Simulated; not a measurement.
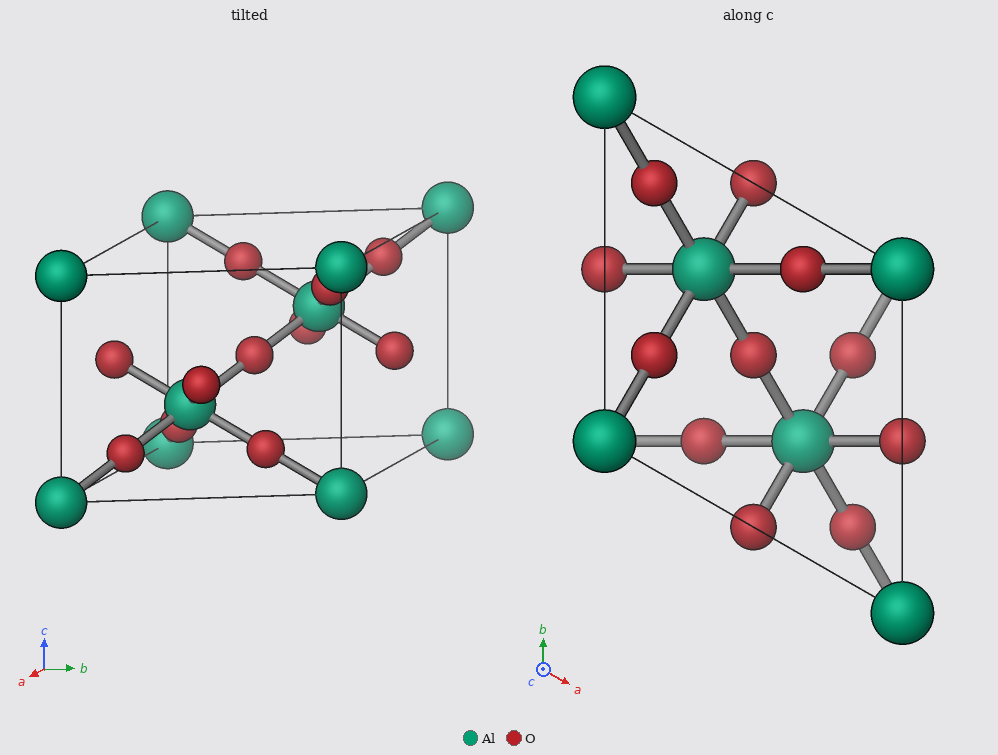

The image is a ball-and-stick drawing of a crystal, viewed slightly off an axis and along the c axis. The frame is the conventional unit cell; atoms at its boundary are shown with their periodic copies. Cell: a = 5.76 Å, b = 5.76 Å, c = 4.74 Å, α = 90.00°, β = 90.00°, γ = 120.00°.

Its origin is a structure type filled with these elements by a generator (whether the compound takes this form wasn't checked). Earlier steps of the study may have refined or changed the cell and positions. It was the input of a calculation with the program.

Question: Caption:

Answer: The material is AlO$_{3}$. The space group is R-3m (No. 166); the lattice is rhombohedral (trigonal R). Content of the cell: 3 Al, 9 O (Z = 3). Al is coordinated by six O in a distorted octahedral arrangement at about 1.8 Å. Each O is bonded to two Al in a linear arrangement at about 1.8 Å. The bonds build a three-dimensional framework.

Results below were computed with an electronic-structure code, DFT PBE, scalar-relativistic, plane waves, PAW; the settings were wavefunction cutoff 420 eV, k-points about 0.12 Å⁻¹ apart, Gaussian smearing of 0.1 eV, no spin polarisation.

Question: What is the electronic character?

Answer: No gap: in this calculation bands cross the Fermi level.

Question: How are the electrons shared out in a Bader analysis?

Answer: Al +2.57 e; O -0.86 e.

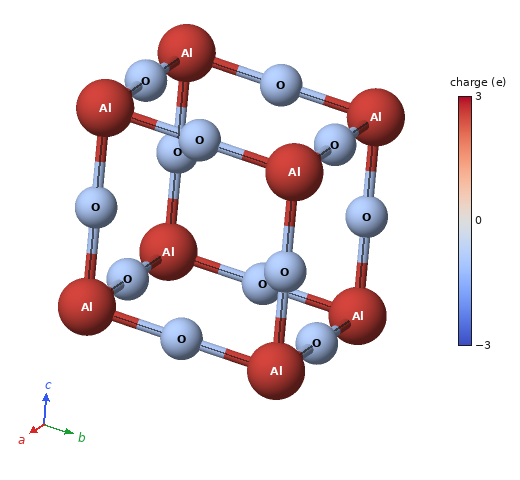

The atoms coloured by those charges. The run's cell of 4 atoms is drawn, so axes and origin can differ from the first picture.

Question: Is the structure relaxed at this level of theory?

Answer: Yes. All forces vanish to within 0.01 eV/Å. The pressure is 0.0 GPa, close to zero.

Timing: the PBE single point behind this (4 atoms in its input) needed 35 s on one thread of AMD EPYC 9R45 (Zen 5), with a peak memory of 0.64 GiB. Launch command: `dft run input.yaml --threads 1 --pin off --max-ram 2048MiB --backend cpu --events-out ev --progress --plain --runs-dir out`. The host was shared, and the program was a development build.
